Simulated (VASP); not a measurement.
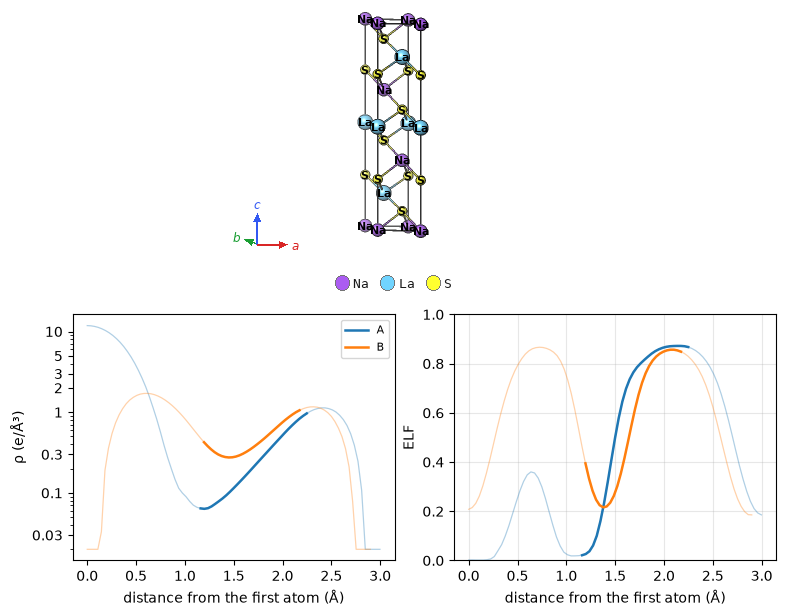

Figure. NaLaS2. Valence pseudo-density and ELF along straight lines between neighbouring atoms. Thin, pale parts lie inside the atomic spheres. The structure is drawn too.

Space group R-3m; started from the I-III-VI2 or I-V-VI2 ordering on rocksalt lattice prototype, which need not be the ambient phase.

All numbers below come from DFT, PBE, plane waves, PAW in VASP.

Core electrons are frozen (PAW), and the valence fields are smoothed inside the atomic spheres.

Q: Which curve belongs to which contact (La–S and Na–S)? The first atom named is at distance zero.

A: Curve A: Na–S (3.00 Å): ρ is about 0.11 e/Å³ halfway, with its minimum of 0.06 e/Å³ about 1.2 Å from Na; the ELF peaks at about 0.85 in the valence shell of S, 0.9 Å from its nucleus, and falls to about 0 next to Na; a closed-shell, largely ionic contact. Curve B: La–S (2.90 Å): ρ is about 0.27 e/Å³ halfway; the ELF peaks at about 0.85 in the valence shell of S, 0.8 Å from its nucleus, and drops to about 0.20 between the two atoms; a closed-shell, largely ionic contact.

Time and hardware: the PBE single point behind this (4 atoms in its input) took 7.8 min on one MPI rank of Intel Xeon Platinum 8488C. The command was `mpirun -np 1 vasp_std`. The host was shared, so the time is rough.
